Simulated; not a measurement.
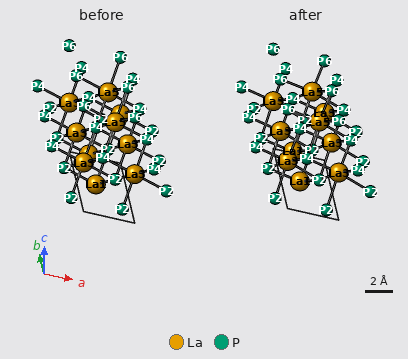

The structure of a slab of composition LaP (cut from the Fm-3m phase) before (left) and after (right) a relaxation, at one scale.

Style: ball-and-stick. Shown: the 1 × 2 repeat of the cell, outlined in the plane, without the vacuum, from a free direction.

The slab is the (1 1 1) face of LaP.

These are results of DFT PBEsol, scalar-relativistic, plane waves, PAW, not measurements. Set-up: plane-wave cutoff 420 eV; k-point mesh 9 × 9 × 1; occupations gaussian; smearing width 0.1 eV; no spin polarisation; dipole correction; atoms relaxed in a fixed cell; force threshold 0.02 eV/Å; at most 60 steps.

### Describe what moved and what it gained.

After 4 accepted moves (5 points after the start) the energy has fallen by 0.369 eV per cell of the calculation. The largest force component goes from 0.97 to 0.013 eV/Å. 1 step only repeated the SCF at the same geometry. The largest move relative to the layer's centre is that of P6, 0.32 Å along the normal (−c). Largest moves by element: P 0.32 Å, La 0.27 Å. The cell doesn't change. Near-neighbour distances that change, for instance: La5–P6 2.989 → 2.784 Å, La1–P2 2.989 → 2.808 Å, La3–P4 2.989 → 2.861 Å, P2–La3 2.989 → 3.111 Å. Among the angles between lasting bonds that change: P4–La5–P6 180.0° → 171.1°, P6–La5–P6 90.0° → 98.8°, La5–P6–La5 90.0° → 98.8°.

The PBEsol relaxation behind this (6 atoms in its input) took 56 s on 2 threads of Arm Neoverse V1, with a peak memory of 0.57 GiB. The command was `dft run input.yaml --threads 2 --pin off --max-ram 5632MiB --backend cpu --events-out ev --progress --plain --runs-dir out`. The host was shared, and the program was a development build.
